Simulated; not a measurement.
**Geometry relaxation of HfS2 (part 2 of 2)**

The same run, continued: HfS2 (3 atoms in the cell); DFT PBE, scalar-relativistic, plane waves, PAW, no spin polarisation; cutoff 420 eV, 12×12×1 k-mesh, fixed occupations. The structure was made by a generator, so it may or may not be a known phase.

Geometry of the input (Å; fractional positions):
```
3.6518  0.0000  0.0000
-1.8259  3.1625  0.0000
0.0000  0.0000  29.8738
Hf 0.0000  0.0000  0.3013
S  0.6667  0.3333  0.2528
S  0.3333  0.6667  0.3497
```

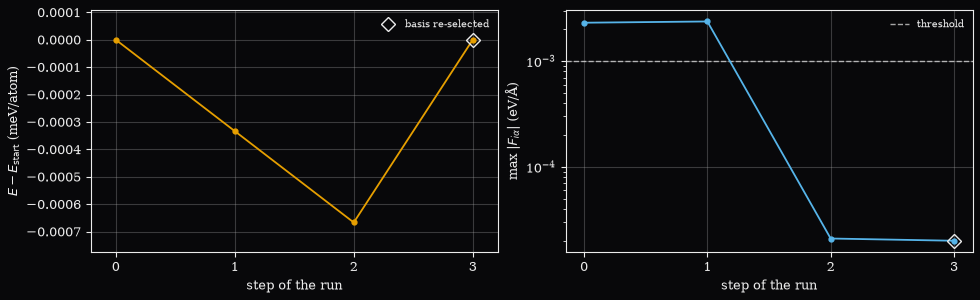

**Figure 1.** Progress of the relaxation, step by step (the first geometry is step 0 here and step 1 in the log). Over 2 geometry steps the energy falls by next to nothing (0.0 meV per atom). The largest force component goes from 0.0023 to under 0.0001 eV/Å. No atom moves by more than 0.005 Å. The cell doesn't change. A last SCF at the same geometry on a re-selected plane-wave basis shifts the energy by +0.0 meV per atom.

```
basis re-selected at this cell: Δ(F+E_penalty+E_count) = +1.635e-6 eV, ΔP = -0.000 N/m vs the last step (what re-selecting the basis moved, of the pressure what is left beyond the Pulay correction that the steps carried, after the strain that the cell walked since its last selection, with what the two solves' SCF thresholds leave and, on support functions, any second-order correction that the steps lacked; it is no measure of the basis error at this ecutwfc). This SCF's stress stands 1.63e-4 N/m from its target on what of the cell is left free (relax.cell.stress_2d_tol is 5.00e-3 N/m) and its largest allowed force component is 1.97e-5 eV/Å (relax.f_tol is 1.00e-3 eV/Å): within both
SCF converged after 8 iterations
Free energy (F): -17530.205648 eV
Harris-Foulkes:  -17530.205648 eV  (|F-HF|=3.27e-11)
Internal energy: -17530.205648 eV  (E = F + TS)
E sigma→0 (E₀):  -17530.205648 eV
Fermi energy:    -6.405403 eV
--- Per-component energies (eV) ---
  E_band       = -791.463066
  E_kinetic    = 633.012864
  E_local      = -78490.050541  (includes V_loc(G=0)·N_el)
  E_nonlocal   = -1187.008663
  E_hartree    = 38638.504847
  E_xc         = -493.554038
  E_vxc        = -440.029295  (∫ρ·V_xc dr)
  E_paw        = -8127.196447  (= ΣΔE_a)
  E_vpaw       = 1415.602831  (= ΣTr[D̂ρ^β])
  E_aug_tail   = 0.000002  (compensation charges beyond the density's cutoff)
  E_ewald      = 31496.086327
  E_smearing   = -0.000000  (= −TS)
  E_closure    = 0.000000  (closes the sum)
  Σ components = -17530.205648   (vs F -17530.205648, Δ=0.00e0)
--- Forces (eV/Å), atoms counted from 1 ---
  atom   1  Hf     0.00000000     0.00000000     0.00000000
  atom   2  S     -0.00000000     0.00000000    -0.00001973
  atom   3  S      0.00000000    -0.00000000     0.00001973
  max |Σ_I F_I| component: 9.25e-18 eV/Å
--- 2D stress c σ (N/m, compression-positive) ---
       -0.000163      -0.000000      -0.000000
       -0.000000      -0.000163      -0.000000
       -0.000000      -0.000000      -0.000000
  P = ½ c Tr σ = -0.0002 N/m
--- Band table (eV; the first three rows and the last of 19) ---
  k-point 0: bands = ["-68.3521", "-37.0247", "-36.9175", "-36.9175", "-19.1765", "-18.4707", "-18.3139", "-18.2925", "-18.2925", "-18.2865", "-18.2865", "-18.2733", "-17.6175", "-10.3967", "-9.0033", "-9.0033", "-7.2344", "-6.4054", "-6.4054", "-4.3320", "-4.3320", "-3.5873", "-1.0917"]
  k-point 1: bands = ["-68.3517", "-37.0223", "-36.9298", "-36.9203", "-19.1027", "-18.4640", "-18.3132", "-18.2917", "-18.2889", "-18.2866", "-18.2862", "-18.2748", "-17.6293", "-10.3100", "-9.1707", "-8.9614", "-7.0746", "-6.9033", "-6.6007", "-4.3041", "-4.0861", "-3.4300", "-1.1627"]
  k-point 2: bands = ["-68.3507", "-37.0159", "-36.9633", "-36.9278", "-18.9013", "-18.4443", "-18.3114", "-18.2899", "-18.2894", "-18.2871", "-18.2786", "-18.2678", "-17.6620", "-10.0791", "-9.4697", "-8.8579", "-7.8820", "-6.9755", "-6.8517", "-4.4519", "-3.5771", "-3.0723", "-1.5210"]
  k-point 18: bands = ["-68.3455", "-37.0423", "-37.0423", "-36.9850", "-18.3671", "-18.3671", "-18.3032", "-18.2977", "-18.2941", "-18.2941", "-18.2769", "-17.6669", "-17.6669", "-10.0903", "-9.7749", "-9.7749", "-8.2151", "-8.2151", "-8.1466", "-3.6212", "-2.7796", "-2.7796", "-0.5006"]
--- Relaxed structure (3 steps of the walk, 3 accepted, 1 SCFs on fresh bases) ---
  F+E_penalty+E_count = -17530.20564822 eV   max|allowed force component| = 1.973e-5 eV/Å   (the final SCF, on the basis selected at the relaxed cell)
  cell:  # Å, volume = 344.9576 Å³
    - [3.651509484634583, -2.8865626961695103e-11, -3.3117926871428933e-84]
    - [-1.8257547422922935, 3.162299975867805, -3.5122894458191413e-84]
    - [-2.7092661712849857e-83, -4.8819802408615396e-83, 29.873785]
  atoms:
    - { symbol: Hf, position: [2.0156693093172394e-34, 2.7911911394972433e-35, 0.3012673333] }
    - { symbol: S, position: [0.6666666666666665, 0.33333333333333337, 0.25284680338306276] }
    - { symbol: S, position: [0.33333333333333326, 0.6666666666666666, 0.34968786321693723] }
```

### Trajectory as extended XYZ (Å, eV, eV/Å), 4 frames, from step=1 to step=4
```
3
Lattice="3.6518 0.0000 0.0000 -1.8259 3.1625 0.0000 0.0000 0.0000 29.8738" Properties=species:S:1:pos:R:3:forces:R:3 step=1 energy=-17530.20565
Hf    0.0000    0.0000    9.0000    0.0000   0.0000   0.0000
S     1.8259    1.0542    7.5534    0.0000   0.0000   0.0023
S     0.0000    2.1083   10.4466    0.0000   0.0000  -0.0023
3
Lattice="3.6516 0.0000 0.0000 -1.8258 3.1624 0.0000 0.0000 0.0000 29.8738" Properties=species:S:1:pos:R:3:forces:R:3 step=2 energy=-17530.20565
Hf    0.0000    0.0000    9.0000    0.0000   0.0000   0.0000
S     1.8258    1.0541    7.5537    0.0000   0.0000  -0.0024
S     0.0000    2.1082   10.4463    0.0000   0.0000   0.0024
3
Lattice="3.6515 0.0000 0.0000 -1.8258 3.1623 0.0000 0.0000 0.0000 29.8738" Properties=species:S:1:pos:R:3:forces:R:3 step=3 energy=-17530.20565
Hf    0.0000    0.0000    9.0000    0.0000   0.0000   0.0000
S     1.8258    1.0541    7.5535    0.0000   0.0000   0.0000
S     0.0000    2.1082   10.4465    0.0000   0.0000   0.0000
3
Lattice="3.6515 0.0000 0.0000 -1.8258 3.1623 0.0000 0.0000 0.0000 29.8738" Properties=species:S:1:pos:R:3:forces:R:3 step=4 energy=-17530.20565
Hf    0.0000    0.0000    9.0000    0.0000   0.0000   0.0000
S     1.8258    1.0541    7.5535    0.0000   0.0000   0.0000
S     0.0000    2.1082   10.4465    0.0000   0.0000   0.0000
```

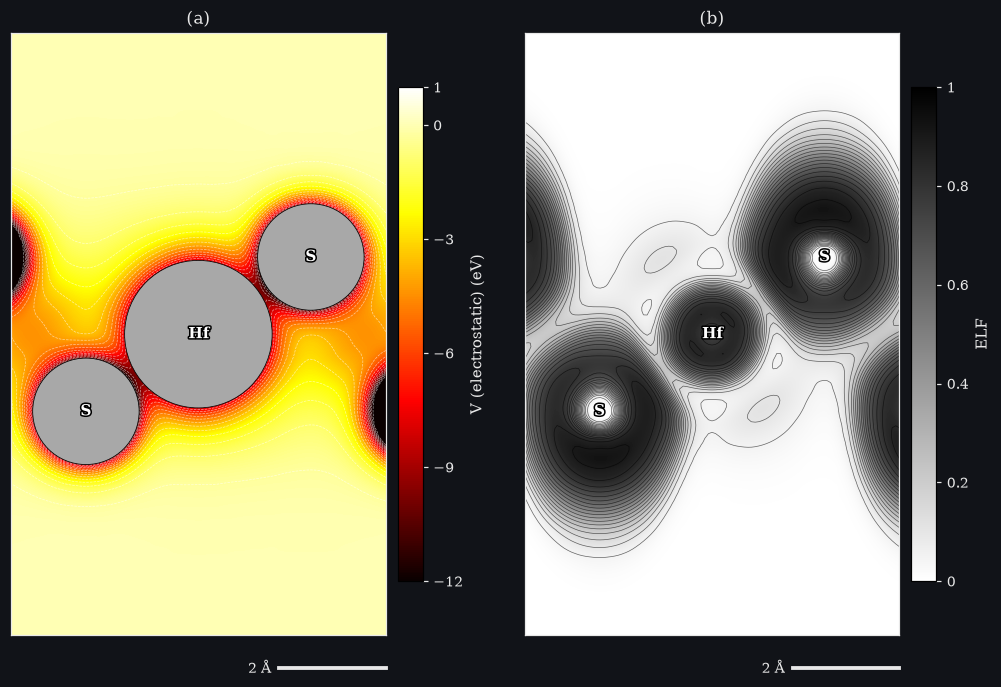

**Figure 2.** (a) electrostatic potential (local pseudopotential plus Hartree) felt by an electron; (b) ELF on the (110) plane of the calculation cell, a cut from vacuum to vacuum. Grey discs, where drawn, cover atomic cores. Atoms in the plane: Hf and S. Hf–S (2.56 Å): the ELF is about 0.40 at the midpoint. The strong features right at Hf lie inside the PAW spheres (semicore, d or f shells) and say nothing about bonding. In a PAW calculation such maps are meaningful between the atoms, not at the nuclei.

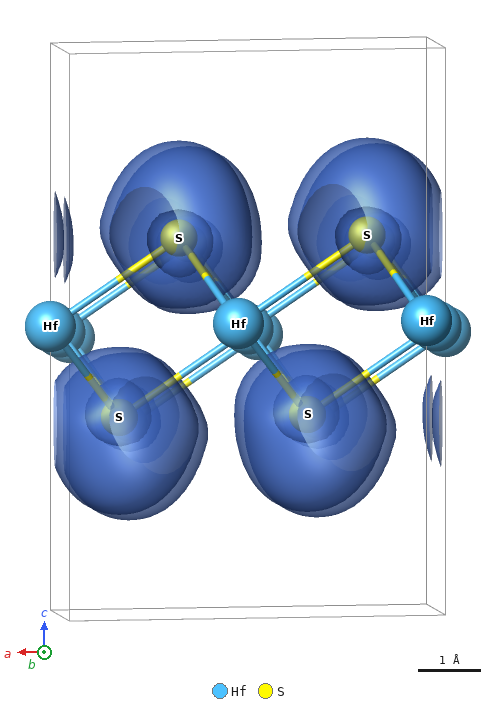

**Figure 3.** Isosurface of the electron localisation function at 0.7 (blue), seen at an oblique angle. Only the valence region is drawn (cores and ρ < 0.01 e/Å³ removed). Sticks mark near contacts. Counts are for one cell; the picture repeats the cell along the surface. Profiles from the grid: Hf–S (2.56 Å): the ELF is about 0.40 at the midpoint.

Time and hardware: the PBE cell relaxation behind this (3 atoms in its input) needed 39 s (wall time) on one thread of Arm Neoverse V2, with a peak memory of 0.55 GiB. Launch command: `dft run input.yaml --threads 1 --pin off --max-ram 3072MiB --backend cpu --events-out ev --progress --plain --runs-dir out`. The host was shared, and the program was a development build.
